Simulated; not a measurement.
**Sr3SnO: a changed input and its effect**

System: Sr3SnO (Pm-3m, 5 atoms in the cell).
Method of run 1: DFT PBE, scalar-relativistic, plane waves, PAW, no spin polarisation.

The structure was made by a generator, so it may or may not be a known phase. Text and figures count atoms from 1; the logs count them from 0 in places.

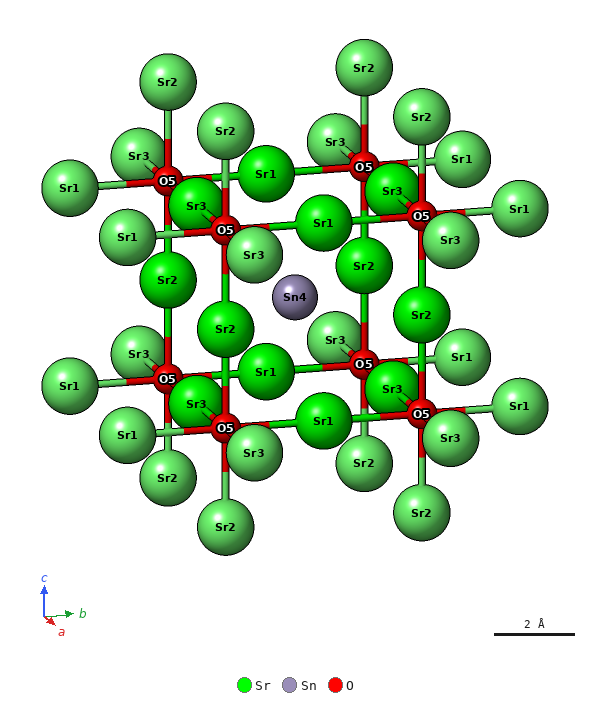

**Figure 1.** The starting structure (ball-and-stick view of the cell of the calculation, seen slightly off an axis; neighbours outside the cell are drawn fainter; atoms are numbered from 1 in the order of the input).

## The input, run 1
```yaml
crystal:
  lattice:
    - [5.1711011557, 0.0, 0.0]
    - [0.0, 5.1711011557, 0.0]
    - [0.0, 0.0, 5.1711011557]
  atoms:
    - { symbol: Sr, position: [0.0, 0.5, 0.0] }
    - { symbol: Sr, position: [0.0, 0.0, 0.5] }
    - { symbol: Sr, position: [0.5, 0.0, 0.0] }
    - { symbol: Sn, position: [0.5, 0.5, 0.5] }
    - { symbol: O, position: [0.0, 0.0, 0.0] }
basis:
  ecutwfc: 420
kpoints:
  mp_grid: { grid: [8, 8, 8] }
hamiltonian:
  xc: pbe
scf:
  occupations: { method: gaussian, width: 0.1 }
output:
  forces: true
  stress: true
  eigenvalues: true
relax:
  adjacent_minimum: "off"
  f_tol: 0.01
  max_steps: 80
  cell: { stress_tol: 0.05 }
```

Command:
```bash
dft run input.yaml --threads 1 --pin off --max-ram 2560MiB --backend cpu --events-out ev --progress --plain --runs-dir out
```

Hardware: 1 thread of Intel Xeon (Granite Rapids), 32 GiB of memory available, shared host.

## Output, shortened to warnings, some set-up lines, iterations and results (run 1)
```
Basis set: ecut = 420 eV, 2721 PW (Γ), exchange–correlation on 72×72×72 points (8 copies of the dense FFT grid, shifted against one another)
Symmetry: 48 space group operations
k-points: 35 of 512
Initial density: superposition of atomic densities (neutral atoms: chi_scale 0, normalization atom), corrected by the library's trained network
[...]
SCF iter   1: F=—  HF=-17229.390721 eV  |F-HF|=—  |Δ(HF+E_count)|=         —  Δρ=3.12e-3  dr2=3.22e-2  ethr=1.77e-3  ⟨swp⟩=9.1  Hψ=5684  notcnv=0
SCF iter   2: F=—  HF=-17229.384415 eV  |F-HF|=—  |Δ(HF+E_count)|=   6.31e-3  Δρ=2.40e-3  dr2=6.35e-3  ethr=6.43e-5  ⟨swp⟩=2.4  Hψ=2059  notcnv=0  defer=7
SCF iter   3: F=—  HF=-17229.383113 eV  |F-HF|=—  |Δ(HF+E_count)|=   1.30e-3  Δρ=5.26e-4  dr2=1.59e-3  ethr=1.27e-5  ⟨swp⟩=2.0  Hψ=1521  notcnv=0  defer=7
SCF iter   4: F=—  HF=-17229.382703 eV  |F-HF|=—  |Δ(HF+E_count)|=   4.10e-4  Δρ=2.85e-4  dr2=2.73e-4  ethr=3.19e-6  ⟨swp⟩=2.0  Hψ=1207  notcnv=0  defer=7
SCF iter   5: F=—  HF=-17229.382638 eV  |F-HF|=—  |Δ(HF+E_count)|=   6.54e-5  Δρ=6.37e-5  dr2=8.97e-6  ethr=5.45e-7  ⟨swp⟩=2.8  Hψ=1692  notcnv=0  defer=7
[... 14 lines ...]
SCF iter   4: F=—  HF=-17229.382305 eV  |F-HF|=—  |Δ(HF+E_count)|=   7.62e-7  Δρ=2.10e-6  dr2=4.59e-9  ethr=9.08e-12  ⟨swp⟩=2.0  Hψ=1644  notcnv=0
SCF iter   5: F=—  HF=-17229.382305 eV  |F-HF|=—  |Δ(HF+E_count)|=   9.87e-9  Δρ=1.93e-7  dr2=5.03e-11  ethr=9.08e-12  ⟨swp⟩=2.0  Hψ=1495  notcnv=0
SCF iter   6: F=-17229.382305 eV  HF=-17229.382305 eV  |F-HF|=2.55e-11  |Δ(HF+E_count)|=  2.91e-11  Δρ=6.57e-8  dr2=3.91e-12  ethr=1.00e-12  ⟨swp⟩=5.9  Hψ=4076  notcnv=0
SCF 3 converged in 6 iterations: F = -17229.382305 eV  dr2 = 3.91e-12
relax step   3: F+E_penalty+E_count = -17229.38230492 eV  Δ(F+E_penalty+E_count) = -1.943e-4 eV  max|allowed force component| = 2.532e-29 eV/Å  Δτ_max = 0.0000 Å  P = -0.033 …
basis re-selected at this cell: Δ(F+E_penalty+E_count) = -1.943e-4 eV, ΔP = +0.002 GPa vs the last step (what re-selecting the basis moved, of the pressure what is left beyond the Pulay correction that the steps carried, after the strain that the cell walked since its last selection, with what the …
SCF converged after 6 iterations
Free energy (F): -17229.382305 eV
Harris-Foulkes:  -17229.382305 eV  (|F-HF|=2.55e-11)
Internal energy: -17229.381440 eV  (E = F + TS)
E sigma→0 (E₀):  -17229.381873 eV
Entropy (-TS):   -0.000865 eV (-0.173 meV/atom)
Fermi energy:    9.034924 eV
--- Per-component energies (eV) ---
  E_band       = -371.480644
  E_kinetic    = 1098.906869
  E_local      = -3282.068919  (includes V_loc(G=0)·N_el)
  E_nonlocal   = 621.815280
  E_hartree    = 1191.971782
  E_xc         = -977.355808
  E_vxc        = -678.035634  (∫ρ·V_xc dr)
  E_paw        = -12380.041713  (= ΣΔE_a)
  E_vpaw       = -516.044152  (= ΣTr[D̂ρ^β])
  E_aug_tail   = 0.002393  (compensation charges beyond the density's cutoff)
  E_ewald      = -3502.611325
  E_smearing   = -0.000865  (= −TS)
  E_closure    = -0.000000  (closes the sum)
  Σ components = -17229.382305   (vs F -17229.382305, Δ=0.00e0)
--- Forces (eV/Å), atoms counted from 1 ---
  atom   1  Sr    -0.00000000    -0.00000000    -0.00000000
  atom   2  Sr     0.00000000     0.00000000    -0.00000000
  atom   3  Sr    -0.00000000     0.00000000     0.00000000
  atom   4  Sn     0.00000000     0.00000000     0.00000000
  atom   5  O     -0.00000000    -0.00000000    -0.00000000
  max |Σ_I F_I| component: 3.12e-29 eV/Å
--- Stress (GPa, compression-positive) ---
       -0.032621      -0.000000       0.000000
       -0.000000      -0.032621       0.000000
        0.000000       0.000000      -0.032621
  P = ⅓ Tr σ = -0.0326 GPa (-0.326 kbar)
--- Relaxed structure (2 steps of the walk, 2 accepted, 1 SCFs on fresh bases) ---
  F+E_penalty+E_count = -17229.38230492 eV   max|allowed force component| = 2.532e-29 eV/Å   (the final SCF, on the basis selected at the relaxed cell)
  cell:  # Å, volume = 138.5848 Å³
    - [5.174938880479322, -1.6049416203226962e-35, -8.024708101613481e-36]
    - [-1.6049416203226962e-35, 5.174938880479322, 0.0]
    - [-8.024708101613481e-36, 0.0, 5.174938880479322]
  atoms:
[...]
```

The input of run 2 differs as follows (lines with − go, lines with + come):
```diff
+  ecutrho_ratio: 4
+  dispersion: d3bj
```

Predict how the results change.

The total energies belong to different models, so their difference says nothing on which is more stable or more accurate. The volume per atom goes from 27.72 to 26.71 Å³. The SCF takes 29 iterations over all geometry steps against 18. On the same kind of shared host run 2 took about 1.6 times as long.

## Output, shortened to warnings, some set-up lines, iterations and results (run 2)
```
Basis set: ecut = 420 eV, 2721 PW (Γ), exchange–correlation on 72×72×72 points (8 copies of the dense FFT grid, shifted against one another)
Symmetry: 48 space group operations
k-points: 35 of 512
Initial density: superposition of atomic densities (neutral atoms: chi_scale 0, normalization atom), corrected by the library's trained network
[...]
SCF iter   1: F=—  HF=-17230.774934 eV  |F-HF|=—  |Δ(HF+E_count)|=         —  Δρ=3.12e-3  dr2=3.22e-2  ethr=1.77e-3  ⟨swp⟩=9.1  Hψ=5684  notcnv=0
SCF iter   2: F=—  HF=-17230.768628 eV  |F-HF|=—  |Δ(HF+E_count)|=   6.31e-3  Δρ=2.40e-3  dr2=6.35e-3  ethr=6.43e-5  ⟨swp⟩=2.4  Hψ=2059  notcnv=0  defer=7
SCF iter   3: F=—  HF=-17230.767326 eV  |F-HF|=—  |Δ(HF+E_count)|=   1.30e-3  Δρ=5.26e-4  dr2=1.59e-3  ethr=1.27e-5  ⟨swp⟩=2.0  Hψ=1521  notcnv=0  defer=7
SCF iter   4: F=—  HF=-17230.766916 eV  |F-HF|=—  |Δ(HF+E_count)|=   4.10e-4  Δρ=2.85e-4  dr2=2.73e-4  ethr=3.19e-6  ⟨swp⟩=2.0  Hψ=1207  notcnv=0  defer=7
SCF iter   5: F=—  HF=-17230.766850 eV  |F-HF|=—  |Δ(HF+E_count)|=   6.54e-5  Δρ=6.37e-5  dr2=8.97e-6  ethr=5.45e-7  ⟨swp⟩=2.8  Hψ=1692  notcnv=0  defer=7
[... 29 lines ...]
SCF iter   4: F=—  HF=-17230.791005 eV  |F-HF|=—  |Δ(HF+E_count)|=   2.79e-7  Δρ=1.90e-6  dr2=1.36e-9  ethr=3.68e-10  ⟨swp⟩=2.0  Hψ=1542  notcnv=0
SCF iter   5: F=—  HF=-17230.791005 eV  |F-HF|=—  |Δ(HF+E_count)|=   2.59e-9  Δρ=5.92e-7  dr2=1.72e-10  ethr=2.71e-12  ⟨swp⟩=2.0  Hψ=1684  notcnv=0
SCF iter   6: F=-17230.791005 eV  HF=-17230.791005 eV  |F-HF|=0.00e0  |Δ(HF+E_count)|=  1.78e-10  Δρ=4.54e-8  dr2=2.76e-12  ethr=1.00e-12  ⟨swp⟩=6.3  Hψ=4367  notcnv=0
SCF 5 converged in 6 iterations: F = -17230.791005 eV  dr2 = 2.76e-12
relax step   5: F+E_penalty+E_count = -17230.79100456 eV  Δ(F+E_penalty+E_count) = +2.392e-3 eV  max|allowed force component| = 7.507e-30 eV/Å  Δτ_max = 0.0000 Å  P = -0.032 …
basis re-selected at this cell: Δ(F+E_penalty+E_count) = +2.392e-3 eV, ΔP = -0.031 GPa vs the last step (what re-selecting the basis moved, of the pressure what is left beyond the Pulay correction that the steps carried, after the strain that the cell walked since its last selection, with what the …
SCF converged after 6 iterations
Free energy (F): -17230.791005 eV
Harris-Foulkes:  -17230.791005 eV  (|F-HF|=0.00e0)
Internal energy: -17230.790062 eV  (E = F + TS)
E sigma→0 (E₀):  -17230.790533 eV
Entropy (-TS):   -0.000943 eV (-0.189 meV/atom)
Fermi energy:    9.425597 eV
--- Per-component energies (eV) ---
  E_band       = -350.047956
  E_kinetic    = 1101.854308
  E_local      = -3218.440106  (includes V_loc(G=0)·N_el)
  E_nonlocal   = 622.079095
  E_hartree    = 1170.127703
  E_xc         = -978.460187
  E_vxc        = -679.542323  (∫ρ·V_xc dr)
  E_paw        = -12380.217883  (= ΣΔE_a)
  E_vpaw       = -516.256796  (= ΣTr[D̂ρ^β])
  E_aug_tail   = 0.002404  (compensation charges beyond the density's cutoff)
  E_ewald      = -3546.300728
  E_disp       = -1.434667  (pairwise vdW)
  E_smearing   = -0.000943  (= −TS)
  E_closure    = 0.000000  (closes the sum)
  Σ components = -17230.791005   (vs F -17230.791005, Δ=0.00e0)
--- Forces (eV/Å), atoms counted from 1 ---
  atom   1  Sr    -0.00000000     0.00000000     0.00000000
  atom   2  Sr     0.00000000     0.00000000    -0.00000000
  atom   3  Sr     0.00000000    -0.00000000     0.00000000
  atom   4  Sn     0.00000000    -0.00000000    -0.00000000
  atom   5  O      0.00000000     0.00000000    -0.00000000
  max |Σ_I F_I| component: 1.16e-29 eV/Å
--- Stress (GPa, compression-positive) ---
       -0.032400       0.000000       0.000000
        0.000000      -0.032400      -0.000000
        0.000000      -0.000000      -0.032400
  P = ⅓ Tr σ = -0.0324 GPa (-0.324 kbar)
--- Relaxed structure (4 steps of the walk, 4 accepted, 1 SCFs on fresh bases) ---
  F+E_penalty+E_count = -17230.79100456 eV   max|allowed force component| = 7.507e-30 eV/Å   (the final SCF, on the basis selected at the relaxed cell)
  cell:  # Å, volume = 133.5257 Å³
    - [5.111185124670684, 6.419766481290786e-34, 8.9876730738071e-34]
    - [1.283953296258157e-34, 5.111185124670684, -3.5308715647099323e-34]
    - [1.0271626370065256e-33, -4.172848212839011e-34, 5.111185124670684]
  atoms:
[...]
```

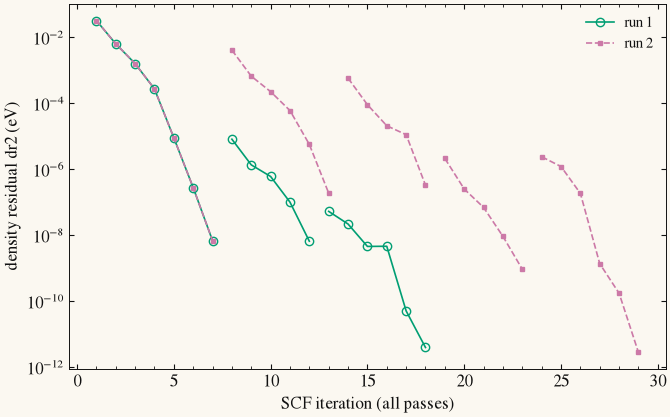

**Figure 2.** Convergence of the two runs: density residual dr2 against the SCF iteration. A break in a curve parts two SCF passes. Run 1 takes 18 iterations in all, and run 2 takes 29.

## The two runs side by side

| quantity | run 1 | run 2 |
| --- | --- | --- |
| outcome | converged | converged |
| free energy per atom (eV) | −3445.8765 | −3446.1582 |
| gap on the mesh (eV) | 0.00 | 0.00 |
| pressure (GPa) | −0.03 | −0.03 |
| volume per atom (Å³) | 27.72 | 26.71 |
| largest force (eV/Å) | 0.000 | 0.000 |
| SCF iterations | 18 | 29 |
| irreducible k-points | 35 | 35 |
| wall time (shared host) | 13 s | 21 s |
